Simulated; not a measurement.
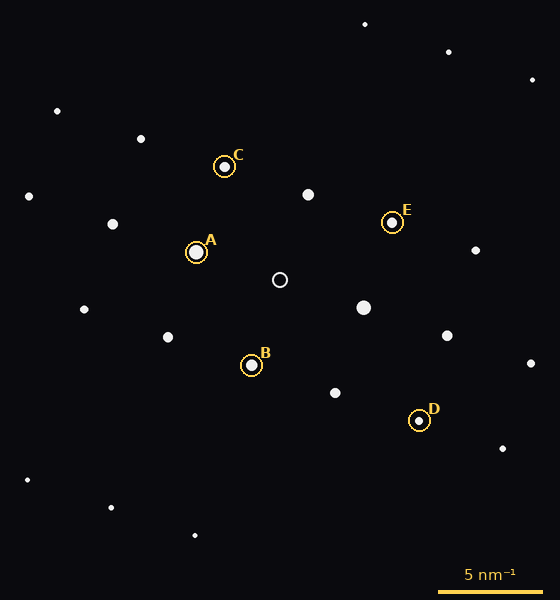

Computed electron diffraction pattern, 200 kV, single scattering only, B = 0.3 Å². The zone axis points towards the electron source and the pattern is seen from the source side.

The sample is Au, space group P6/mmm (No. 191), a = 4.70 Å, c = 2.81 Å (hexagonal axes). Structure: the geometry relaxed with DFT, r2SCAN, plane waves (500 eV) with PAW, scalar-relativistic; the starting structure was generated, so it need not be a known form of this composition.

Spot A is indexed -1 2 0 and spot B -1 0 1.

Question: What are the indices of the remaining marked spots?

Answer: C = A − B = 0 2 -1 (d = 1.648 Å). D = −2A + B = 1 -4 1 (d = 1.048 Å). E = −A − B = 2 -2 -1 (d = 1.648 Å).

Question: Give [uvw].

Answer: The cross product of A and B is parallel to [212]; every spot obeys hu + kv + lw = 0.

Run time: the r2SCAN relaxation behind this (3 atoms in its input) took 78 s of wall time on one thread of Intel Xeon Platinum 8259CL (Skylake/Cascade Lake). The host was shared with other jobs. The program was a development build.
